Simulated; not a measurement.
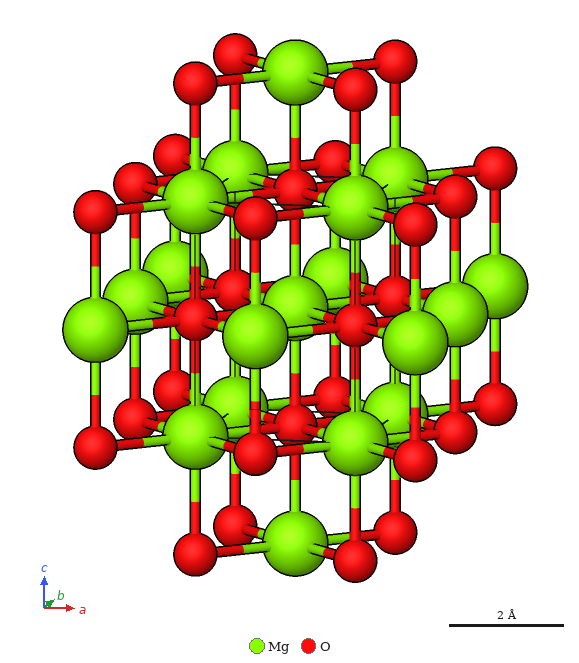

Structure drawing (ball-and-stick), viewed slightly off an axis. The wireframe shows the conventional unit cell. Outside the box, the atoms bonded to those within are drawn.

MgO, space group Immm (No. 71), a = 2.893 Å, b = 3.053 Å, c = 4.204 Å, α = 90.00°, β = 90.00°, γ = 90.00°. Origin of the cell: a structure type filled with these elements by a generator (whether the compound takes this form wasn't checked). The cell was then strained or its atoms displaced on purpose. It went into a calculation with the program.

This one geometry was computed with an electronic-structure code (DFT, plane waves, PAW) at three levels of theory: PBE, r2SCAN and HSE06. It was relaxed with r2SCAN and then strained.

Q: Which level gives the highest pressure at this volume, and what does that say about its equilibrium volume?

A: Highest: PBE (5.8 GPa), which points to the largest equilibrium volume. Lowest, with the smallest volume: r2SCAN (0.2 GPa) and HSE06 (-0.2 GPa). Levels within 0.5 GPa of each other can't be told apart.

Q: How does the band gap change with the level of theory?

A: PBE: a gap of 4.56 eV, direct; r2SCAN: a gap of 5.44 eV, direct; HSE06: a gap of 6.30 eV, direct.

Q: Collect the results in a table.

A:
| level | cutoff (eV) | k-mesh of the run's cell | gap (eV) | pressure (GPa) |
| --- | --- | --- | --- | --- |
| PBE | 420 | 10×10×10 | 4.56 | 5.8 |
| r2SCAN | 500 | 10×10×10 | 5.44 | 0.2 |
| HSE06 | 420 | 8×8×8 | 6.30 | -0.2 |

Gaps are taken on the k-mesh or band path of each run.

Wall-clock times with 2 atoms in the input: PBE single point, 1.4 s; r2SCAN single point, 2.3 s; HSE06 single point, 24 s. They ran on 4 threads of Intel Xeon Platinum 8259CL (Skylake/Cascade Lake). Launch command: `dft run input.yaml --threads 4 --pin off --max-ram 3686MiB --backend cpu --events-out ev --progress --plain --runs-dir out`. The times give a sense of scale, and aren't a controlled comparison. The hosts were shared with other jobs. The program was a development build.
